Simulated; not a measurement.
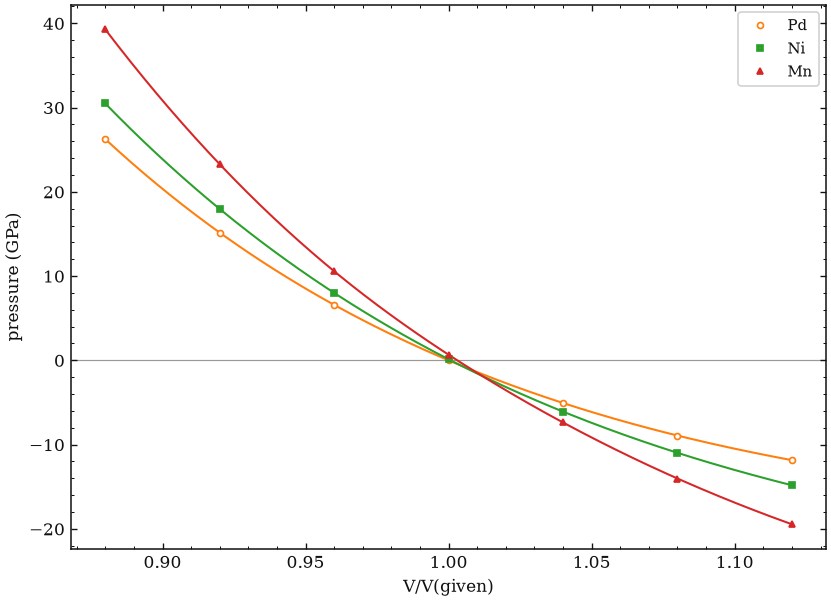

The figure shows the pressure against V/V(given), with one curve for each element, for Mn, Ni and Pd (all in space group Im-3m (No. 229)).

How it was computed, with an electronic-structure code: plane-wave DFT, scalar-relativistic PAW made under PBE with cores redone for the functional, no dispersion; the given relaxed cell is scaled uniformly, energy at zero smearing counts from the unscaled cell, pressure at the given Fermi-Dirac smearing is positive in compression. Level: RPBE, spin-polarised.

```json
{"setting": "wave cutoff", "value": "420 eV"}
{"setting": "smearing width", "value": "0.05 eV"}
```

Settings that differ: Pd: k mesh 16×16×16; Ni: k mesh 18×18×18; Mn: k mesh 18×18×18; V(given) differs: Pd 15.91 Å³/atom, Ni 11.31 Å³/atom, Mn 11.17 Å³/atom.

> Order the curves by fitted bulk modulus, smallest first.

Pd 144, Ni 175, Mn 224 GPa.

> For Pd: how does the pressure vary with V/V(given)?

It falls from 26.25 GPa at V/V(given) 0.88 to −11.85 GPa at 1.12, and changes sign near 1.00.

> For Ni: read off the course of the pressure.

It falls from 30.48 GPa at V/V(given) 0.88 to −14.83 GPa at 1.12, and changes sign near 1.00.

Caveats: search for a lower magnetic state is off.

Timing: 21 timed runs behind this (RPBE equation of state) needed 2.5 to 5.3 s of wall time each (median 3.5 s), on 2 threads of Arm Neoverse V2 (where recorded). Some hosts were shared, and the program was a development build.
